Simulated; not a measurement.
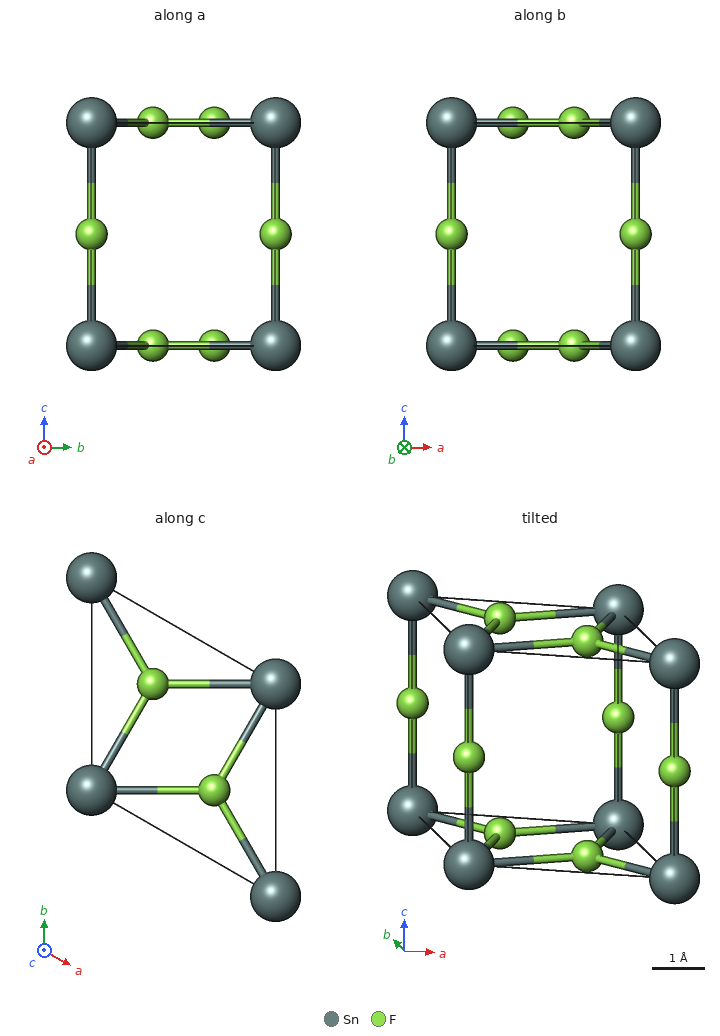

Shown here is a ball-and-stick view of the crystal, taken along the a axis, along the b axis, along the c axis and slightly off an axis. The edges of the conventional unit cell are marked.

Lattice parameters: a = 4.0995 Å, b = 4.0995 Å, c = 4.2995 Å, α = 90.000°, β = 90.000°, γ = 120.000°.

Set out the cell and atoms as a CIF in P1 with every atom of the cell.

```cif
data_structure
_symmetry_space_group_name_H-M 'P 1'
_symmetry_Int_Tables_number 1
_cell_length_a 4.0995
_cell_length_b 4.0995
_cell_length_c 4.2995
_cell_angle_alpha 90.000
_cell_angle_beta 90.000
_cell_angle_gamma 120.000
_cell_volume 62.58
loop_
_atom_site_label
_atom_site_type_symbol
_atom_site_fract_x
_atom_site_fract_y
_atom_site_fract_z
_atom_site_occupancy
Sn1 Sn 0.0000 0.0000 0.0000 1
F1 F 0.0000 0.0000 0.5000 1
F2 F 0.3333 0.6667 0.0000 1
F3 F 0.6667 0.3333 0.0000 1
```

The model was built from a structure type filled with these elements by a generator (whether the compound takes this form wasn't checked). The picture shows the end point of a geometry optimisation with DFT PBE, scalar-relativistic, plane waves, PAW.

Run time: the PBE cell relaxation behind this (4 atoms in its input) took 23 s of wall time on one thread of Arm Neoverse V1, with a peak memory of 0.43 GiB. The command was `dft run input.yaml --threads 1 --pin off --max-ram 2560MiB --backend cpu --events-out ev --progress --plain --runs-dir out`. The host was shared with other jobs. The program was a development build.
